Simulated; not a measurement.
# GaN: what the fields show

Input file:

```
crystal:
  lattice:
    - [0.0105425762, 2.1085152362, 2.1085152362]
    - [2.1085152362, 0.0105425762, 2.1085152362]
    - [2.1190578124, 2.1190578124, 0.0]
  atoms:
    - { symbol: Ga, position: [0.0, 0.0, 0.0] }
    - { symbol: "N", position: [0.5, 0.5, 0.5] }
kpoints:
  mp_grid: { grid: [10, 10, 10] }
  band_path:
    path:
      - [0.0, 0.0, 0.0]
      - [0.5, 0.0, 0.5]
      - [0.625, 0.25, 0.625]
      - [0.375, 0.375, 0.75]
      - [0.5, 0.5, 0.5]
      - [0.5, 0.25, 0.75]
      - [0.174479, 0.174479, 0.348958]
      - [0.5, 0.5, 0.0]
    npoints: 1
hamiltonian:
  xc: r2scan
scf:
  occupations: { method: fixed }
  n_extra_bands: 4
output:
  forces: true
  stress: true
  eigenvalues: true
  write_density: true
  write_potential: true
  elf: true
  volumetric_format: npy
```

Launched as:

```sh
dft run input.yaml --threads 2 --pin off --max-ram 2211MiB --backend cpu --events-out ev --progress --plain --runs-dir out
```

Below, planes, directions and counts refer to the conventional cell (a = 2.97 Å, b = 3.00 Å, c = 4.22 Å, α = 90.00°, β = 90.00°, γ = 90.00°).

Space group Immm; started from the rocksalt prototype, which need not be the ambient phase; changed on purpose from its base cell (shear xy strain +1.0%).

All numbers below come from DFT, r2SCAN, plane waves, PAW.

The density is the valence pseudo-density of a PAW calculation; it isn't the true density close to the nuclei.

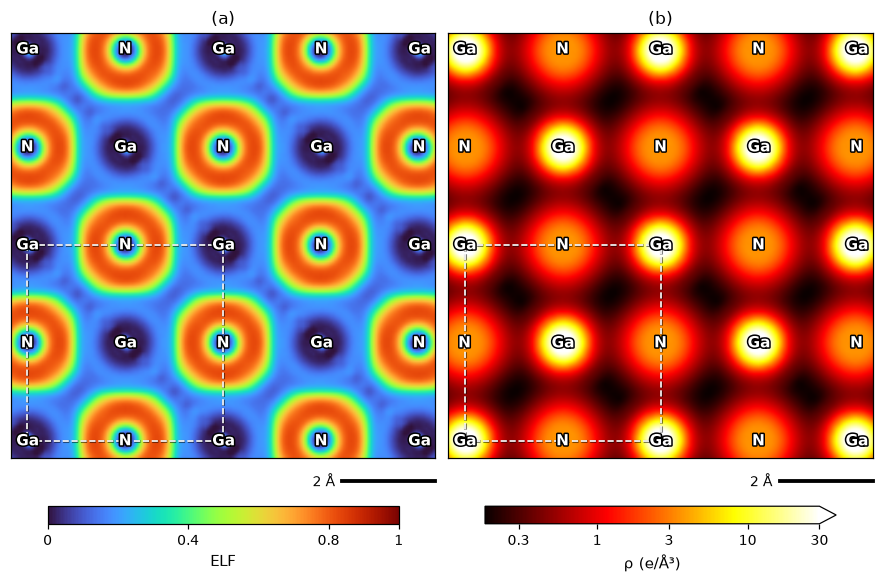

Figure 1. (a) ELF; (b) valence pseudo-density on the (110) plane of the conventional cell.

Q: Describe what can be read from this map.

A: Atoms in the plane: Ga and N. Ga–N (2.11 Å): the density is about 0.53 e/Å³ at the midpoint; the ELF peaks at about 0.85 in the valence shell of N, 0.7 Å from its nucleus, and is about 0.40 at the midpoint. Between the atoms the lowest density in this plane is 0.18 e/Å³.

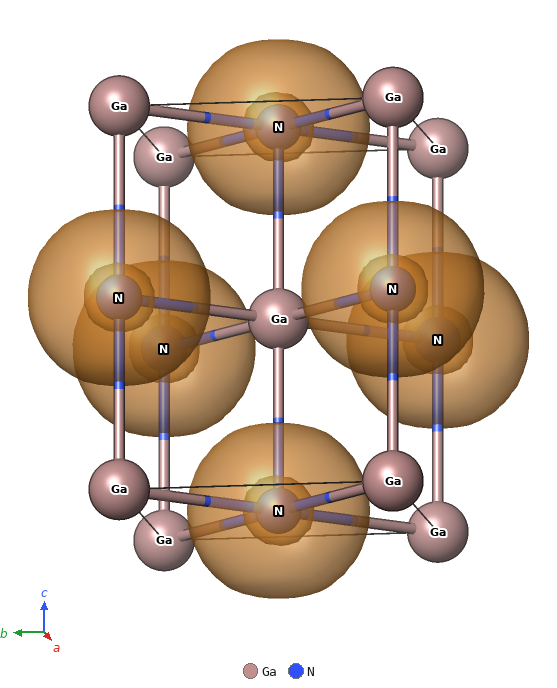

Figure 2. Isosurface of the ELF at 0.6 (orange), seen at an oblique angle. Core shells and regions of very low density are left out. Sticks mark near contacts.

Q: Describe the localisation domains.

A: At this value the surface marks out two regions wrapped around N (the valence shell of each), counted in one cell of 4 atoms. Regions shared between cells count once.

Q: Does the calculation give a band gap?

A: It is gapped, with a Kohn–Sham gap of 1.1 eV at the computed k-points (the band edges may lie off the mesh, which would make the gap smaller).

Run time: the r2SCAN single point behind this (2 atoms in its input) took 7 s (wall time) on 2 threads (processor not recorded). The program was a development build.
